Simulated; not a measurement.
# CsCl: one change and its effect

System: CsCl (P6₃/mmc, 4 atoms in the cell).
Method of run 1: DFT, PBE, plane waves, PAW, no spin polarisation.

The structure was built on a prototype by a generator. The geometry comes from this level: r2SCAN. Text and figures count atoms from 1; the logs count them from 0 in places.

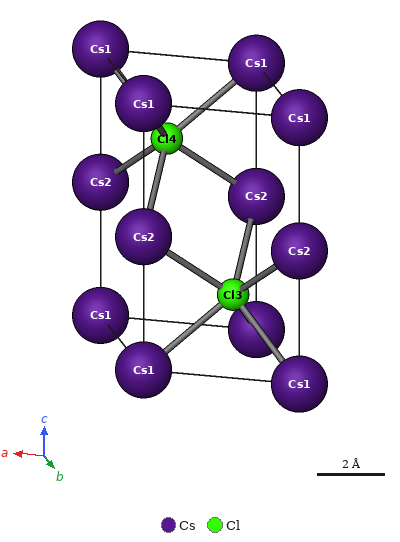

Figure 1. The structure as given in the input (ball-and-stick view of the cell of the calculation, seen at an oblique angle; atoms are numbered from 1 in the order of the input). Near neighbours in the crystal (not all of them lie inside the picture): Cs has 6 Cl at 3.50 Å; Cl has 6 Cs at 3.50 Å.

The input, run 1:
```yaml
crystal:
  lattice:
    - [4.8168567867, 0.0, 0.0]
    - [-2.4084283933, 4.1715203436, 0.0]
    - [0.0, 0.0, 8.5136106556]
  atoms:
    - { symbol: Cs, position: [0.0, 0.0, 0.0] }
    - { symbol: Cs, position: [0.0, 0.0, 0.5] }
    - { symbol: Cl, position: [0.3333333333, 0.6666666667, 0.25] }
    - { symbol: Cl, position: [0.6666666667, 0.3333333333, 0.75] }
kpoints:
  mp_grid: { grid: [6, 6, 4] }
  band_path:
    path:
      - [0.0, 0.0, 0.0]
      - [0.5, 0.0, 0.0]
      - [0.3333333333, 0.3333333333, 0.0]
      - [0.0, 0.0, 0.5]
      - [0.5, 0.0, 0.5]
      - [0.3333333333, 0.3333333333, 0.5]
    npoints: 1
hamiltonian:
  xc: pbe
scf:
  occupations: { method: fixed }
  n_extra_bands: 5
output:
  forces: true
  stress: true
  eigenvalues: true
```

Launched with:
```bash
dft run input.yaml --threads 2 --pin off --max-ram 3686MiB --backend cpu --events-out ev --progress --plain --runs-dir out
```

Hardware: 2 threads of Arm Neoverse V1, 24 GiB of memory available, shared host.

Output, shortened to warnings, some set-up lines, iterations and results (run 1):
```
Basis set: ecut = 420 eV, 3305 PW (Γ), exchange–correlation on 72×72×120 points (8 copies of the dense FFT grid, shifted against one another)
Symmetry: 24 space group operations
k-points: 21 of 144
Initial density: superposition of atomic densities (neutral atoms: chi_scale 0, normalization atom), corrected by the library's trained network
[...]
SCF iter   1: F=—  HF=-13508.343378 eV  |F-HF|=—  |Δ(HF+E_count)|=         —  Δρ=3.44e-4  dr2=5.04e-4  ethr=1.77e-3  ⟨swp⟩=5.2  Hψ=1927  notcnv=0  defer=54
SCF iter   2: F=—  HF=-13508.343321 eV  |F-HF|=—  |Δ(HF+E_count)|=   5.76e-5  Δρ=1.84e-4  dr2=1.09e-4  ethr=1.57e-6  ⟨swp⟩=2.8  Hψ=1058  notcnv=0  defer=63
SCF iter   3: F=—  HF=-13508.343411 eV  |F-HF|=—  |Δ(HF+E_count)|=   9.03e-5  Δρ=6.43e-5  dr2=1.18e-5  ethr=3.42e-7  ⟨swp⟩=2.0  Hψ=712  notcnv=0  defer=63
SCF iter   4: F=—  HF=-13508.343386 eV  |F-HF|=—  |Δ(HF+E_count)|=   2.47e-5  Δρ=1.28e-5  dr2=2.79e-7  ethr=3.68e-8  ⟨swp⟩=2.0  Hψ=720  notcnv=0  defer=61
SCF iter   5: F=-13508.343387 eV  HF=-13508.343387 eV  |F-HF|=1.32e-8  |Δ(HF+E_count)|=   3.43e-7  Δρ=1.69e-6  dr2=7.42e-9  ethr=8.71e-10  ⟨swp⟩=2.0  Hψ=686  notcnv=0  …
SCF iter   6: F=-13508.343387 eV  HF=-13508.343387 eV  |F-HF|=9.20e-10  |Δ(HF+E_count)|=   1.41e-8  Δρ=3.39e-7  dr2=2.92e-10  ethr=2.32e-11  ⟨swp⟩=9.3  Hψ=2660  notcnv=0
SCF 1 converged in 6 iterations: F = -13508.343387 eV  dr2 = 2.92e-10
NSCF: frozen V_eff on 6 k-points
SCF converged after 6 iterations
Free energy (F): -13508.343387 eV
Harris-Foulkes:  -13508.343387 eV  (|F-HF|=9.20e-10)
Internal energy: -13508.343387 eV  (E = F + TS)
E sigma→0 (E₀):  -13508.343387 eV
Fermi energy:    1.264044 eV
--- Per-component energies (eV) ---
  E_band       = -158.630875
  E_kinetic    = 608.707520
  E_local      = -1077.089562  (includes V_loc(G=0)·N_el)
  E_nonlocal   = 117.089728
  E_hartree    = 363.768106
  E_xc         = -565.048516
  E_vxc        = -499.681604  (∫ρ·V_xc dr)
  E_paw        = -11452.020367  (= ΣΔE_a)
  E_vpaw       = -35.193254  (= ΣTr[D̂ρ^β])
  E_aug_tail   = 0.000177  (compensation charges beyond the density's cutoff)
  E_ewald      = -1503.750474
  E_smearing   = -0.000000  (= −TS)
  E_closure    = 0.000000  (closes the sum)
  Σ components = -13508.343387   (vs F -13508.343387, Δ=0.00e0)
--- Forces (eV/Å), atoms counted from 1 ---
  atom   1  Cs    -0.00000000     0.00000000    -0.00000000
  atom   2  Cs    -0.00000000     0.00000000     0.00000000
  atom   3  Cl     0.00000000    -0.00000000    -0.00000000
  atom   4  Cl    -0.00000000     0.00000000     0.00000000
  max |Σ_I F_I| component: 4.63e-18 eV/Å
--- Stress (GPa, compression-positive) ---
        0.437797       0.000000       0.000000
        0.000000       0.437797       0.000000
        0.000000       0.000000       0.470063
  P = ⅓ Tr σ = 0.4486 GPa (4.486 kbar)
```

Run 2 used a changed input.

The two runs side by side:

| quantity | run 1 | run 2 |
| --- | --- | --- |
| outcome | converged | converged |
| free energy per atom (eV) | −3377.0858 | −3386.9425 |
| gap on the mesh (eV) | 4.85 | 5.42 |
| pressure (GPa) | 0.45 | 0.02 |
| largest force (eV/Å) | 0.000 | 0.000 |
| SCF iterations | 6 | 6 |
| irreducible k-points | 21 | 21 |
| plane waves at Γ | 3305 | 4333 |
| wall time (shared host) | 3.2 s | 7.2 s |

What was changed in the input?

The change (lines with − go, lines with + come):
```diff
-  xc: pbe
+  xc: r2scan
```

The total energies belong to different methods, so their difference says nothing on which is more stable or more accurate. The gap on the mesh goes from 4.85 to 5.42 eV. The pressure goes from 0.45 to 0.02 GPa. The functional changes from PBE to r2SCAN. The number of SCF iterations is the same. The default cutoff goes from 420 to 500 eV with the change. The plane waves at Γ go from 3305 to 4333. On the same kind of shared host run 2 took about 2.3 times as long.

Output, shortened to warnings, some set-up lines, iterations and results (run 2):
```
Basis set: ecut = 500 eV, 4333 PW (Γ), exchange–correlation on 144×144×256 points (64 copies of the dense FFT grid, shifted against one another)
Symmetry: 24 space group operations
k-points: 21 of 144
Initial density: superposition of atomic densities (neutral atoms: chi_scale 0, normalization atom), corrected by the library's trained network
[...]
SCF iter   1: F=—  HF=-13547.723790 eV  |F-HF|=—  |Δ(HF+E_count)|=         —  Δρ=3.37e-3  dr2=1.41e-2  dr2_τ=2.48e-3  ethr=1.77e-3  ⟨swp⟩=5.2  Hψ=1939  notcnv=0  defer=46
SCF iter   2: F=—  HF=-13547.770220 eV  |F-HF|=—  |Δ(HF+E_count)|=   4.64e-2  Δρ=1.63e-3  dr2=3.19e-3  dr2_τ=1.66e-4  ethr=4.40e-5  ⟨swp⟩=3.0  Hψ=1058  notcnv=0  defer=63
SCF iter   3: F=—  HF=-13547.769765 eV  |F-HF|=—  |Δ(HF+E_count)|=   4.54e-4  Δρ=3.29e-4  dr2=1.06e-4  dr2_τ=5.14e-5  ethr=9.96e-6  ⟨swp⟩=3.0  Hψ=836  notcnv=0  defer=63
SCF iter   4: F=—  HF=-13547.769812 eV  |F-HF|=—  |Δ(HF+E_count)|=   4.64e-5  Δρ=9.52e-5  dr2=1.10e-5  dr2_τ=1.12e-6  ethr=3.31e-7  ⟨swp⟩=2.6  Hψ=795  notcnv=0  defer=63
SCF iter   5: F=—  HF=-13547.769912 eV  |F-HF|=—  |Δ(HF+E_count)|=   1.01e-4  Δρ=8.94e-6  dr2=2.23e-7  dr2_τ=7.67e-9  ethr=3.43e-8  ⟨swp⟩=2.9  Hψ=823  notcnv=0  defer=32
SCF iter   6: F=-13547.769913 eV  HF=-13547.769913 eV  |F-HF|=9.38e-9  |Δ(HF+E_count)|=   3.39e-7  Δρ=1.54e-6  dr2=6.67e-9  dr2_τ=4.63e-10  ethr=3.13e-10  ⟨swp⟩=12.3  Hψ=2950 …
SCF 1 converged in 6 iterations: F = -13547.769913 eV  dr2 = 6.67e-9
NSCF: frozen V_eff on 6 k-points
SCF converged after 6 iterations
Free energy (F): -13547.769913 eV
Harris-Foulkes:  -13547.769913 eV  (|F-HF|=9.38e-9)
Internal energy: -13547.769913 eV  (E = F + TS)
E sigma→0 (E₀):  -13547.769913 eV
Fermi energy:    0.886685 eV
--- Per-component energies (eV) ---
  E_band       = -176.312293
  E_kinetic    = 608.016981
  E_local      = -1074.486633  (includes V_loc(G=0)·N_el)
  E_nonlocal   = 114.952509
  E_hartree    = 362.743161
  E_xc         = -535.478765
  E_vxc        = -548.301256  (∫ρ·V_xc dr)
  E_paw        = -11519.593707  (= ΣΔE_a)
  E_vpaw       = -30.078318  (= ΣTr[D̂ρ^β])
  E_aug_tail   = 0.000070  (compensation charges beyond the density's cutoff)
  E_vtau       = 28.097229  (kinetic-family band-sum trace: ∫τ·v_τ [+ j·A + Jᵃ·Aᵃ] dr)
  E_ewald      = -1503.750474
  E_core_change = -0.173055  (= ΣΔE_core)
  E_smearing   = -0.000000  (= −TS)
  E_closure    = -0.000000  (closes the sum)
  Σ components = -13547.769913   (vs F -13547.769913, Δ=0.00e0)
--- Forces (eV/Å), atoms counted from 1 ---
  atom   1  Cs    -0.00000000     0.00000000     0.00000000
  atom   2  Cs    -0.00000000     0.00000000     0.00000000
  atom   3  Cl     0.00000000    -0.00000000    -0.00000000
  atom   4  Cl     0.00000000     0.00000000     0.00000000
  max |Σ_I F_I| component: 9.25e-18 eV/Å
--- Stress (GPa, compression-positive) ---
        0.017081       0.000000       0.000000
        0.000000       0.017081       0.000000
        0.000000       0.000000       0.019874
  P = ⅓ Tr σ = 0.0180 GPa (0.180 kbar)
```
